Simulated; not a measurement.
Geometry relaxation, with input and output: Zn3CdS4

The run: geometry relaxation of Zn3CdS4 (8 atoms in the cell). Method and program: DFT PBE, scalar-relativistic, plane waves, PAW, no spin polarisation.

The structure was made by a generator, so it may or may not be a known phase. Figures and captions count atoms from 1; the log counts them from 0 in places.

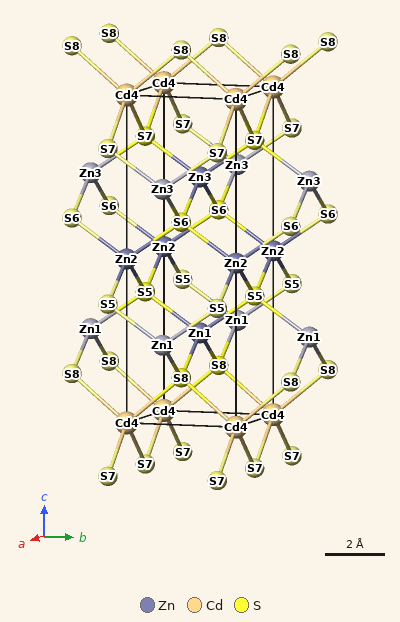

The input geometry (ball-and-stick view of the cell of the calculation, seen slightly off an axis; neighbours outside the cell are drawn fainter; atoms are numbered from 1 in the order of the input). An atom can appear more than once, as a periodic image. Near neighbours in the periodic cell (some may lie outside the picture): Zn has 4 S at 2.36 to 2.37 Å; Cd has 4 S at 2.54 Å; S has 4 Zn at 2.37 Å; S has 2 Cd at 2.54 Å and 2 Zn at 2.36 Å.

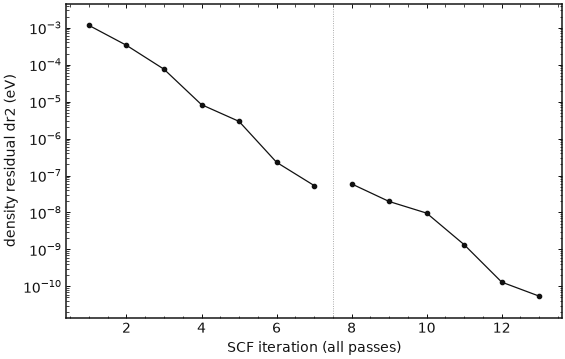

Convergence of the self-consistent field: density residual dr2 against the SCF iteration. The dotted lines part the SCF passes of the relaxation: geometry steps, rejected trials and re-solves on a re-selected basis. The passes take 7 and 6 iterations.

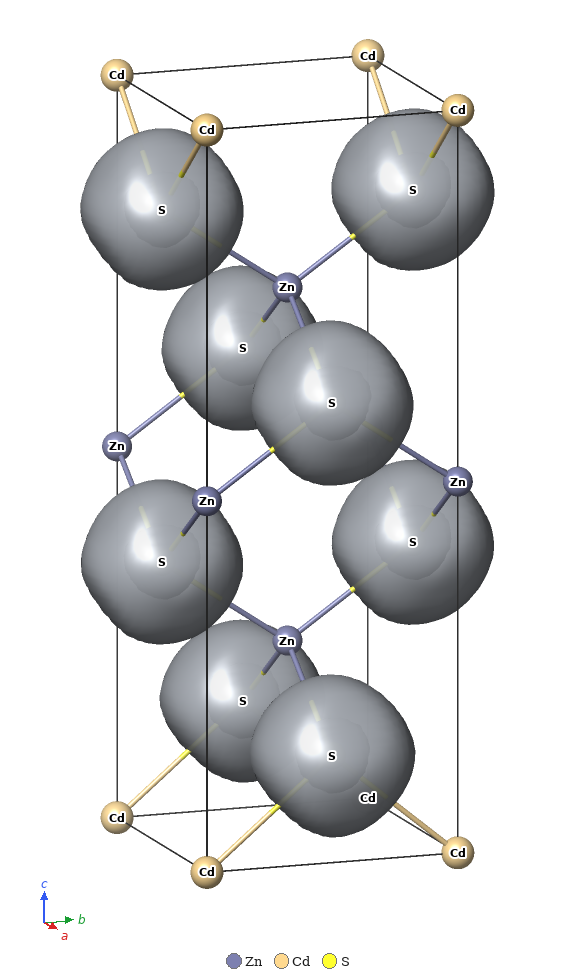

Isosurface of the electron localisation function at 0.7 (grey), seen slightly off an axis. Only the valence region is drawn (cores and ρ < 0.01 e/Å³ removed). Sticks mark near contacts. The outline is the cell set on symmetry axes. Profiles from the grid: Zn–S (2.36 Å): the ELF is about 0.55 at the midpoint. Cd–S (2.54 Å): the ELF is about 0.35 at the midpoint. The plotted fields are those of the smooth pseudo-waves, so they aren't physical inside the PAW spheres.

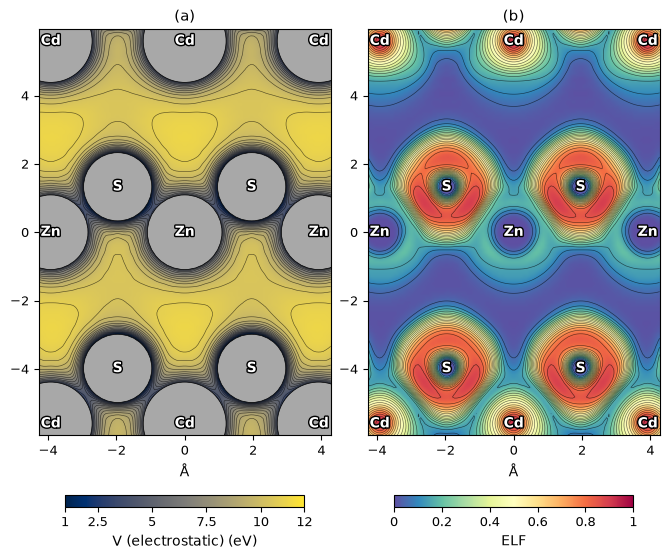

(a) electrostatic potential (local pseudopotential plus Hartree) felt by an electron; (b) electron localisation function on the (100) plane of the conventional cell. Grey discs, where drawn, cover atomic cores. Zn–S (2.37 Å): the ELF is about 0.55 at the midpoint. Cd–S (2.54 Å): the ELF is about 0.35 at the midpoint. The strong features right at Cd lie inside the PAW spheres (semicore, d or f shells) and say nothing about bonding. Outside the cores the potential energy rises away from the atoms and is highest about 2.3 Å from the nearest atoms; outside the discs it spans about 10 eV, and its zero is arbitrary.

The input that produced these results follows, with the program's output.

The input
```yaml
crystal:
  lattice:
    - [3.921426, 0.0, 0.0]
    - [0.0, 3.921426, 0.0]
    - [0.0, 0.0, 11.1959751]
  atoms:
    - { symbol: Zn, position: [0.5, 0.5, 0.26219] }
    - { symbol: Zn, position: [0.0, 0.0, 0.5] }
    - { symbol: Zn, position: [0.5, 0.5, 0.73781] }
    - { symbol: Cd, position: [0.0, 0.0, 0.0] }
    - { symbol: S, position: [0.5, 0.0, 0.381151] }
    - { symbol: S, position: [0.0, 0.5, 0.618849] }
    - { symbol: S, position: [0.5, 0.0, 0.855851] }
    - { symbol: S, position: [0.0, 0.5, 0.144149] }
basis:
  ecutwfc: 420
kpoints:
  mp_grid: { grid: [8, 8, 4] }
hamiltonian:
  xc: pbe
scf:
  occupations: { method: gaussian, width: 0.02 }
output:
  forces: true
  stress: true
  eigenvalues: true
  write_density: true
  write_potential: true
  elf: true
  volumetric_format: npy
relax:
  adjacent_minimum: "off"
  f_tol: 0.01
  max_steps: 80
  cell: { stress_tol: 0.05 }
```

Launched with:
```bash
dft run input.yaml --threads 4 --pin off --max-ram 8192MiB --backend cpu --events-out ev --progress --plain --runs-dir out
```

The program's output
```
Engine: dft, aarch64-unknown-linux-gnu
Pseudopotentials: kind: paw
Pseudopotential: Zn, paw, valence charge 12, recommended cutoff 420 eV (normal), Zn.paw
Pseudopotential: Cd, paw, valence charge 20, recommended cutoff 420 eV (normal), Cd.paw
Pseudopotential: S, paw, valence charge 6, recommended cutoff 420 eV (normal), S.paw
Functional definition: PBE
  parameter kappa = 0.804
  parameter beta = 0.06672455060314922
  exchange = pbe_x(kappa = kappa, mu = beta*pi^2/3)
  correlation = pbe_c(beta = beta)
Crystal: 8 atoms, lattice volume = 172.167 Å³
Basis set: ecut = 420 eV, 3365 PW (Γ), exchange–correlation on 54×54×150 points (8 copies of the dense FFT grid, shifted against one another)
Bands: 48, of which v1, the nominal top of the filled ones, is band 40 counted from 1 (39 counted from 0)
Symmetry: 8 space group operations
Space group: P-4m2 (ITA 115), of the structure as read, at distance tolerance 5.6e-5 Å
k-points: 45 of 256 (time reversal used)
Non-local potential: Zn, projectors of the file, l = 0: 2, l = 1: 2, l = 2: 3, l = 3: 1
Non-local potential: Cd, projectors of the file, l = 0: 3, l = 1: 2, l = 2: 2, l = 3: 1
Non-local potential: S, projectors of the file, l = 0: 2, l = 1: 2, l = 2: 2
PAW form: soft (Blöchl's): semilocal exchange-correlation on the pseudo side does not see the compensation charge
PAW one-centre angular grid: Zn, 590 points (default); XC on 64 Gauss nodes
PAW one-centre angular grid: Cd, 590 points (default); XC on 64 Gauss nodes
PAW one-centre angular grid: S, 110 points (default); XC on 64 Gauss nodes
Initial density: superposition of atomic densities (neutral atoms: chi_scale 0, normalization atom), corrected by the library's trained network
Initial wavefunctions: pseudopotential atomic-orbital guess
Functional: x = pbe(κ = 0.804, μ = 0.2195149727645171), c = pbe(β = 0.06672455060314922)
SCF iter   1: F=—  HF=-21825.933937 eV  |F-HF|=—  |Δ(HF+E_count)|=         —  Δρ=6.61e-4  dr2=1.16e-3  ethr=1.77e-3  ⟨swp⟩=8.4  Hψ=8647  notcnv=0  defer=3
preconditioner: auto → Resta (q_TF=auto, 2.401 Å⁻¹)  ε∞=6.2  [insulator: Δε(μ)=1.627 eV  Ē_g=10.545 eV  σ=0.020 eV  W_gap=1.00  n_scr=48 (ndim 8)  ℏωp=24.0 eV  f_vac=0.056  D(μ)=0.00/eV (n_scr^D=0)  ε∞_Penn≈6.2]
SCF iter   2: F=—  HF=-21825.936037 eV  |F-HF|=—  |Δ(HF+E_count)|=   2.10e-3  Δρ=4.51e-4  dr2=3.35e-4  ethr=1.45e-6  ⟨swp⟩=2.6  Hψ=4703  notcnv=0  defer=57
SCF iter   3: F=—  HF=-21825.936187 eV  |F-HF|=—  |Δ(HF+E_count)|=   1.50e-4  Δρ=2.68e-4  dr2=7.55e-5  ethr=4.18e-7  ⟨swp⟩=2.0  Hψ=3585  notcnv=0  defer=57
SCF iter   4: F=—  HF=-21825.936143 eV  |F-HF|=—  |Δ(HF+E_count)|=   4.45e-5  Δρ=7.13e-5  dr2=8.28e-6  ethr=9.43e-8  ⟨swp⟩=2.0  Hψ=3231  notcnv=0  defer=57
SCF iter   5: F=—  HF=-21825.936114 eV  |F-HF|=—  |Δ(HF+E_count)|=   2.90e-5  Δρ=3.73e-5  dr2=2.92e-6  ethr=1.03e-8  ⟨swp⟩=2.6  Hψ=3330  notcnv=0  defer=57
SCF iter   6: F=—  HF=-21825.936118 eV  |F-HF|=—  |Δ(HF+E_count)|=   3.72e-6  Δρ=1.14e-5  dr2=2.28e-7  ethr=3.65e-9  ⟨swp⟩=2.0  Hψ=3632  notcnv=0  defer=57
SCF iter   7: F=-21825.936118 eV  HF=-21825.936118 eV  |F-HF|=1.28e-8  |Δ(HF+E_count)|=   2.76e-7  Δρ=6.01e-6  dr2=5.36e-8  ethr=1.25e-10  ⟨swp⟩=12.4  Hψ=14620  notcnv=0
SCF 1 converged in 7 iterations: F = -21825.936118 eV  dr2 = 5.36e-8
  greatest PAW one-centre occupation: 1.000 electrons in one spin orbital (limit 2), on the Cd atom at site 3 (counted from 0), in its partial waves of l = 0
relax step   1: F+E_penalty+E_count = -21825.93611795 eV  Δ(F+E_penalty+E_count) = +0.000e0 eV  max|allowed force component| = 3.605e-3 eV/Å  Δτ_max = 0.0000 Å  P = -0.019 GPa  Ω = 172.167 Å³  (7 SCF iters, dr2 threshold 1.00e-7 eV, accepted)
Initial density: handed on by an earlier stage of this run
Initial wavefunctions: pseudopotential atomic-orbital guess (no wavefunctions were taken with the density)
iter 1 solved again at ethr=1.31e-7 eV; its pass at ethr=3.10e-3 eV (dr2=1.05e-4 eV) is discarded
SCF iter   1: F=—  HF=-21825.936153 eV  |F-HF|=—  |Δ(HF+E_count)|=         —  Δρ=6.86e-6  dr2=5.93e-8  ethr=1.31e-7  ⟨swp⟩=3.0  Hψ=14860  notcnv=0
preconditioner: auto → Resta (q_TF=auto, 2.401 Å⁻¹)  ε∞=6.2  [insulator: Δε(μ)=1.634 eV  Ē_g=10.542 eV  σ=0.020 eV  W_gap=1.00  n_scr=48 (ndim 8)  ℏωp=24.0 eV  f_vac=0.056  D(μ)=0.00/eV (n_scr^D=0)  ε∞_Penn≈6.2]
SCF iter   2: F=—  HF=-21825.936118 eV  |F-HF|=—  |Δ(HF+E_count)|=   3.54e-5  Δρ=2.76e-6  dr2=1.98e-8  ethr=7.42e-11  ⟨swp⟩=2.1  Hψ=3965  notcnv=0
SCF iter   3: F=—  HF=-21825.936118 eV  |F-HF|=—  |Δ(HF+E_count)|=   1.01e-8  Δρ=2.09e-6  dr2=9.59e-9  ethr=2.48e-11  ⟨swp⟩=2.0  Hψ=3168  notcnv=0
SCF iter   4: F=—  HF=-21825.936118 eV  |F-HF|=—  |Δ(HF+E_count)|=   1.30e-8  Δρ=6.61e-7  dr2=1.34e-9  ethr=1.20e-11  ⟨swp⟩=2.0  Hψ=3612  notcnv=0
SCF iter   5: F=—  HF=-21825.936118 eV  |F-HF|=—  |Δ(HF+E_count)|=   2.23e-9  Δρ=2.80e-7  dr2=1.30e-10  ethr=1.68e-12  ⟨swp⟩=2.0  Hψ=3757  notcnv=0
SCF iter   6: F=-21825.936118 eV  HF=-21825.936118 eV  |F-HF|=1.02e-10  |Δ(HF+E_count)|=  1.86e-10  Δρ=2.37e-7  dr2=5.42e-11  ethr=1.00e-12  ⟨swp⟩=6.1  Hψ=10548  notcnv=0
SCF 2 converged in 6 iterations: F = -21825.936118 eV  dr2 = 5.42e-11
relax step   2: F+E_penalty+E_count = -21825.93611798 eV  Δ(F+E_penalty+E_count) = -3.044e-8 eV  max|allowed force component| = 3.609e-3 eV/Å  Δτ_max = 0.0000 Å  P = -0.019 GPa  Ω = 172.167 Å³  stress off target by 4.93e-2 GPa  SCF on the basis re-selected at this cell (its energy is not comparable with the rows above)  (6 SCF iters)
basis re-selected at this cell: Δ(F+E_penalty+E_count) = -3.044e-8 eV, ΔP = +0.000 GPa vs the last step (what re-selecting the basis moved, of the pressure what is left beyond the Pulay correction that the steps carried, after the strain that the cell walked since its last selection, with what the two solves' SCF thresholds leave and, on support functions, any second-order correction that the steps lacked; it is no measure of the basis error at this ecutwfc). This SCF's stress stands 4.93e-2 GPa from its target on what of the cell is left free (relax.cell.stress_tol is 5.00e-2 GPa) and its largest allowed force component is 3.61e-3 eV/Å (relax.f_tol is 1.00e-2 eV/Å): within both
SCF converged after 6 iterations
Free energy (F): -21825.936118 eV
Harris-Foulkes:  -21825.936118 eV  (|F-HF|=1.02e-10)
Internal energy: -21825.936118 eV  (E = F + TS)
E sigma→0 (E₀):  -21825.936118 eV
Fermi energy:    6.638898 eV
--- Per-component energies (eV) ---
  E_band       = -513.807593
  E_kinetic    = 1324.076990
  E_local      = -10360.149172  (includes V_loc(G=0)·N_el)
  E_nonlocal   = 1991.336938
  E_hartree    = 4505.633315
  E_xc         = -975.549947
  E_vxc        = -725.702537  (∫ρ·V_xc dr)
  E_paw        = -11970.623369  (= ΣΔE_a)
  E_vpaw       = -1754.635795  (= ΣTr[D̂ρ^β])
  E_aug_tail   = -0.001034  (compensation charges beyond the density's cutoff)
  E_ewald      = -6340.659841
  E_smearing   = -0.000000  (= −TS)
  E_closure    = 0.000000  (closes the sum)
  Σ components = -21825.936118   (vs F -21825.936118, Δ=0.00e0)
--- Forces (eV/Å), atoms counted from 1 ---
  atom   1  Zn    -0.00000000     0.00000000     0.00360883
  atom   2  Zn    -0.00000000     0.00000000     0.00000000
  atom   3  Zn    -0.00000000     0.00000000    -0.00360883
  atom   4  Cd    -0.00000000     0.00000000     0.00000000
  atom   5  S      0.00000000     0.00000000    -0.00177672
  atom   6  S      0.00000000     0.00000000     0.00177672
  atom   7  S      0.00000000     0.00000000    -0.00190453
  atom   8  S      0.00000000     0.00000000     0.00190453
  max |Σ_I F_I| component: 1.08e-18 eV/Å
--- Stress (GPa, compression-positive) ---
       -0.049333       0.000000      -0.000000
        0.000000      -0.049333       0.000000
       -0.000000       0.000000       0.040997
  P = ⅓ Tr σ = -0.0192 GPa (-0.192 kbar)
--- Band table (eV; the first three rows and the last of 45) ---
  k-point 0: bands = ["-95.5511", "-56.6359", "-56.6359", "-56.5976", "-6.9900", "-6.5681", "-6.3698", "-5.9337", "-1.7691", "-1.7679", "-1.7679", "-1.6044", "-1.4397", "-0.4028", "-0.3903", "-0.3578", "-0.3578", "-0.2680", "-0.2680", "-0.2382", "-0.1349", "-0.1349", "-0.0470", "0.0579", "0.0680", "0.0919", "0.1236", "0.1857", "1.4764", "3.2817", "3.2989", "3.7175", "3.7175", "4.5424", "4.5424", "4.8343", "4.8343", "5.7358", "5.8220", "5.8220", "7.4556", "9.2998", "9.7731", "9.9395", "9.9912", "10.5162", "10.5328", "12.2596"]
  k-point 1: bands = ["-95.5511", "-56.6359", "-56.6359", "-56.5976", "-6.9683", "-6.6588", "-6.2651", "-5.9694", "-1.7697", "-1.7679", "-1.7679", "-1.6043", "-1.4397", "-0.3998", "-0.3907", "-0.3611", "-0.3611", "-0.2605", "-0.2605", "-0.2347", "-0.1393", "-0.1393", "-0.0493", "0.0585", "0.0678", "0.0921", "0.1235", "0.1476", "1.6484", "2.6457", "3.7692", "3.7692", "3.9810", "4.3199", "4.3199", "5.0926", "5.0926", "5.3753", "5.7297", "5.7297", "7.8468", "9.2646", "9.5228", "9.7824", "9.9973", "10.3037", "11.0415", "12.0588"]
  k-point 2: bands = ["-95.5511", "-56.6359", "-56.6359", "-56.5976", "-6.9383", "-6.7309", "-6.1612", "-6.0311", "-1.7703", "-1.7679", "-1.7679", "-1.6041", "-1.4397", "-0.3962", "-0.3917", "-0.3641", "-0.3641", "-0.2529", "-0.2529", "-0.2305", "-0.1442", "-0.1442", "-0.0525", "0.0601", "0.0677", "0.0923", "0.1121", "0.1234", "2.0563", "2.0985", "3.8505", "3.8505", "4.1475", "4.1475", "4.6526", "4.7410", "5.3560", "5.3560", "5.5525", "5.5525", "8.4811", "8.7407", "9.4799", "9.7276", "9.9130", "10.3101", "11.5582", "11.6183"]
  k-point 44: bands = ["-95.5511", "-56.6366", "-56.6366", "-56.5975", "-5.9580", "-5.9580", "-5.9468", "-5.9468", "-1.7088", "-1.5245", "-1.5213", "-1.4010", "-1.4010", "-0.3299", "-0.2823", "-0.2283", "-0.1049", "-0.0884", "-0.0884", "-0.0822", "-0.0153", "0.0281", "0.0993", "0.0995", "0.1781", "0.1781", "0.3372", "0.3372", "1.2705", "1.2839", "1.3193", "2.1933", "3.4224", "3.4660", "3.4660", "3.5535", "3.5752", "3.6115", "3.6115", "3.6348", "10.0115", "10.0115", "10.1717", "10.1717", "10.2166", "10.6089", "10.7418", "10.8140"]
--- Relaxed structure (1 steps of the walk, 1 accepted, 1 SCFs on fresh bases) ---
  F+E_penalty+E_count = -21825.93611798 eV   max|allowed force component| = 3.609e-3 eV/Å   (the final SCF, on the basis selected at the relaxed cell)
  cell:  # Å, volume = 172.1670 Å³
    - [3.921426, 0.0, 0.0]
    - [0.0, 3.921426, 0.0]
    - [0.0, 0.0, 11.1959751]
  atoms:
    - { symbol: Zn, position: [0.5, 0.5, 0.26219] }
    - { symbol: Zn, position: [0.0, 0.0, 0.5] }
    - { symbol: Zn, position: [0.5, 0.5, 0.73781] }
    - { symbol: Cd, position: [0.0, 0.0, 0.0] }
    - { symbol: S, position: [0.5, 0.0, 0.38115099999999996] }
    - { symbol: S, position: [0.0, 0.5, 0.618849] }
    - { symbol: S, position: [0.5, 0.0, 0.8558509999999999] }
    - { symbol: S, position: [0.0, 0.5, 0.144149] }
```

Trajectory as extended XYZ (Å, eV, eV/Å), 2 frames, from step=1 to step=2
```
8
Lattice="3.9214 0.0000 0.0000 0.0000 3.9214 0.0000 0.0000 0.0000 11.1960" Properties=species:S:1:pos:R:3:forces:R:3 step=1 energy=-21825.93612 pressure_GPa=-0.02
Zn    1.9607    1.9607    2.9355    0.0000   0.0000   0.0036
Zn    0.0000    0.0000    5.5980    0.0000   0.0000   0.0000
Zn    1.9607    1.9607    8.2605    0.0000   0.0000  -0.0036
Cd    0.0000    0.0000    0.0000    0.0000   0.0000   0.0000
S     1.9607    0.0000    4.2674    0.0000   0.0000  -0.0018
S     0.0000    1.9607    6.9286    0.0000   0.0000   0.0018
S     1.9607    0.0000    9.5821    0.0000   0.0000  -0.0019
S     0.0000    1.9607    1.6139    0.0000   0.0000   0.0019
8
Lattice="3.9214 0.0000 0.0000 0.0000 3.9214 0.0000 0.0000 0.0000 11.1960" Properties=species:S:1:pos:R:3:forces:R:3 step=2 energy=-21825.93612 pressure_GPa=-0.02
Zn    1.9607    1.9607    2.9355    0.0000   0.0000   0.0036
Zn    0.0000    0.0000    5.5980    0.0000   0.0000   0.0000
Zn    1.9607    1.9607    8.2605    0.0000   0.0000  -0.0036
Cd    0.0000    0.0000    0.0000    0.0000   0.0000   0.0000
S     1.9607    0.0000    4.2674    0.0000   0.0000  -0.0018
S     0.0000    1.9607    6.9286    0.0000   0.0000   0.0018
S     1.9607    0.0000    9.5821    0.0000   0.0000  -0.0019
S     0.0000    1.9607    1.6139    0.0000   0.0000   0.0019
```

Summary

| quantity | value |
| --- | --- |
| outcome | converged |
| space group (tolerance 0.01 Å) | P-4m2 (115) |
| electrons treated | 80 |
| free energy | −21825.9361 eV |
| Fermi energy | 6.639 eV |
| gap on the k-point mesh | 1.63 eV |
| pressure | −0.02 GPa |
| final volume | 172.17 Å³ |
| largest force (length of the vector) at the end | 0.004 eV/Å |
| final cell | a = 3.921 Å, b = 3.921 Å, c = 11.196 Å, α = 90.00°, β = 90.00°, γ = 90.00° |
| hardware | 4 threads of Arm Neoverse V2, 24 GiB of memory available, shared host |
| wall time | 20 s (CPU time 79 s) |
| peak memory | 0.64 GiB |
